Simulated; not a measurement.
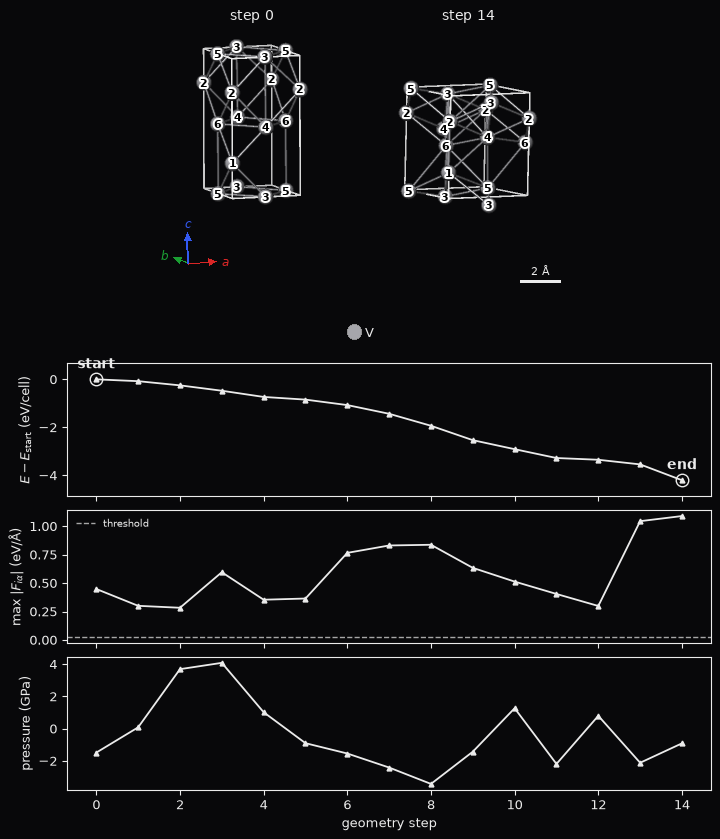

First and last geometry of a relaxation of solid V (a generated structure, set up in P1) (coarse preliminary run), with the history of the run. The picture is a ball-and-stick view of the cell of the calculation, seen slightly off an axis.

The calculation used DFT PBE, scalar-relativistic, plane waves, PAW.

The input:
```yaml
crystal:
  lattice:
    - [-0.0262358596, 3.6947386392, -0.0018564772]
    - [0.0167116554, -0.0018564772, 3.6403399398]
    - [7.0840513674, -0.0524717191, 0.0334233109]
  atoms:
    - { symbol: V, position: [0.0146499021, 1.0239269274, 0.249475628] }
    - { symbol: V, position: [0.003541228, -0.0063704541, 0.7567750357] }
    - { symbol: V, position: [0.4854629945, -0.0087822088, 0.0019693506] }
    - { symbol: V, position: [0.5001486118, 0.002234463, 0.4973001176] }
    - { symbol: V, position: [-0.0055385689, 0.4829984406, -0.0014691887] }
    - { symbol: V, position: [1.0017358325, 0.5059928319, 0.4959490568] }
basis:
  ecutwfc: 420
kpoints:
  mp_grid: { grid: [6, 6, 4] }
hamiltonian:
  xc: pbe
scf:
  occupations: { method: gaussian, width: 0.2 }
  lower_state_search: "off"
output:
  forces: true
  stress: true
  eigenvalues: true
relax:
  adjacent_minimum: "off"
  f_tol: 0.025
  max_steps: 60
  cell: { stress_tol: 0.25 }
```

Command:
```bash
dft run input.yaml --threads 1 --pin off --max-ram 2560MiB --backend cpu --events-out ev --progress --plain --runs-dir out
```

Read the history and describe the run.

The run was cut off at its time limit before the relaxation converged, so the last structure is only a point on the way. The atom that moves furthest relative to the cell is V6 (1.23 Å roughly along [2 1 0]). Cell: a 3.695 → 4.069 Å (+10.1 %), b 3.640 → 4.007 Å (+10.1 %), c 7.084 → 5.210 Å (−26.5 %), α 89.5° → 92.0°, β 90.8° → 88.4°, γ 90.1° → 110.3°. Volume −16.5 %. Among the contacts that change: V5–V6 5.124 → 2.998 Å, V3–V4 5.098 → 3.020 Å, V4–V6 2.590 → 4.426 Å, V3–V5 2.550 → 4.365 Å. New near contacts form: V1–V2 (3.49 → 2.61 Å), V1–V2 (3.60 → 2.60 Å), V1–V3 (4.30 → 3.08 Å), V1–V4 (4.53 → 3.08 Å). Near contacts open: V3–V5 (2.55 → 4.37 Å), V4–V6 (2.59 → 4.43 Å). The space group stays P1 (No. 1). After 14 geometry steps the energy has fallen by 4.202 eV per cell of the calculation. Largest force component: 0.45 eV/Å at the start, 1.1 eV/Å at the end. The pressure goes from −1.48 to −0.91 GPa. The run took 8.8 min on 1 thread of Arm Neoverse V2, with other jobs on the host, peak memory 0.48 GiB.

| step | E − E(0), meV/atom | largest force component, eV/Å | pressure, GPa | volume, Å³/atom |
| --- | --- | --- | --- | --- |
| 0 | 0.00 | 0.4482 | -1.48 | 15.879 |
| 1 | -12.75 | 0.3003 | 0.09 | 15.651 |
| 2 | -41.79 | 0.2831 | 3.69 | 15.201 |
| 3 | -79.09 | 0.5957 | 4.09 | 15.153 |
| 4 | -122.15 | 0.3539 | 1.02 | 15.476 |
| 5 | -140.76 | 0.3644 | -0.90 | 15.634 |
| 6 | -178.68 | 0.7659 | -1.54 | 15.490 |
| 7 | -239.11 | 0.8309 | -2.41 | 15.212 |
| 8 | -322.31 | 0.8371 | -3.43 | 14.838 |
| 9 | -422.22 | 0.6340 | -1.43 | 14.251 |
| 10 | -484.82 | 0.5133 | 1.27 | 13.872 |
| 11 | -546.13 | 0.4045 | -2.19 | 13.752 |
| 12 | -558.28 | 0.2989 | 0.80 | 13.503 |
| 13 | -590.40 | 1.0446 | -2.11 | 13.371 |
| 14 | -700.39 | 1.0897 | -0.91 | 13.267 |
